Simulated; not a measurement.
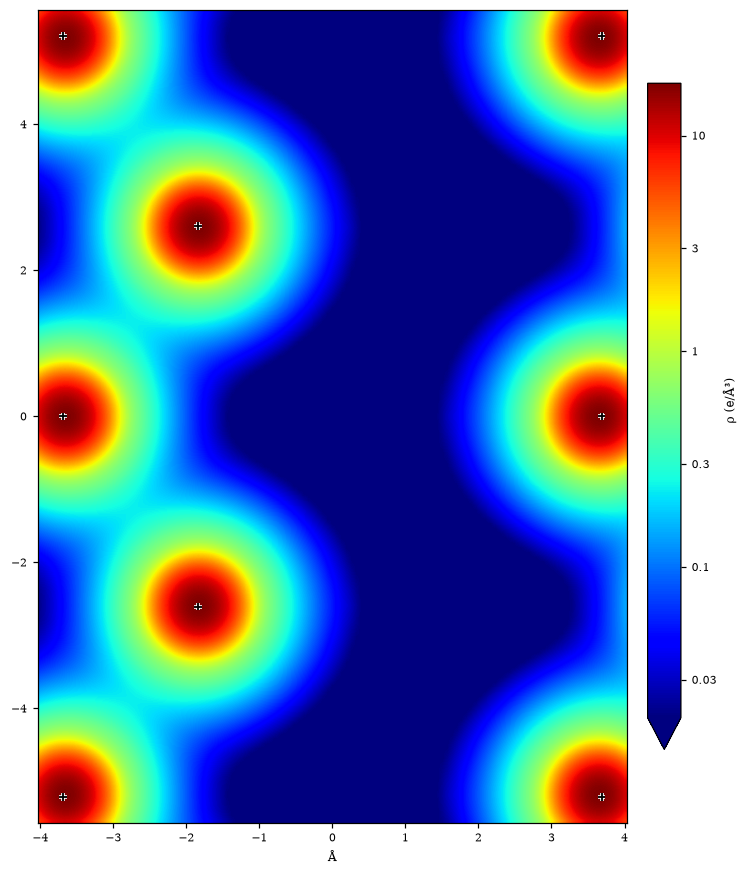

The valence electron density on a plane through atoms (crosses mark nuclei in the plane).

Level of theory: DFT, RPBE, plane waves (420 eV) with PAW, scalar-relativistic.

Candidates:
A. C, a = 7.56 Å, b = 7.56 Å, c = 1.32 Å, α = 90.00°, β = 90.00°, γ = 120.00°. Space group P6/mmm; set up as C, omega (AlB2-type); a generated structure, not necessarily the stable one; changed on purpose from its base cell (volume × 1.08); computed pressure about −8 GPa in this cell.
B. Te, a = 7.37 Å, b = 7.37 Å, c = 7.37 Å, α = 90.00°, β = 90.00°, γ = 90.00°. Space group Fd-3m; set up as Te, diamond; a generated structure, not necessarily the stable one; changed on purpose from its base cell (volume × 1.04).

Which system is this?

Answer. Candidate B: Te on the (110) plane of the conventional cell, which holds Te. Te–Te (3.19 Å): ρ is about 0.23 e/Å³ halfway.

Time and hardware: of two timed runs behind this (RPBE equation of state), the shorter took 1.3 s of wall time and the longer 3.1 s, on 2 threads of AMD EPYC 9R45 (Zen 5) or Intel Xeon Platinum 8259CL (Skylake/Cascade Lake). Shared hosts; development build.
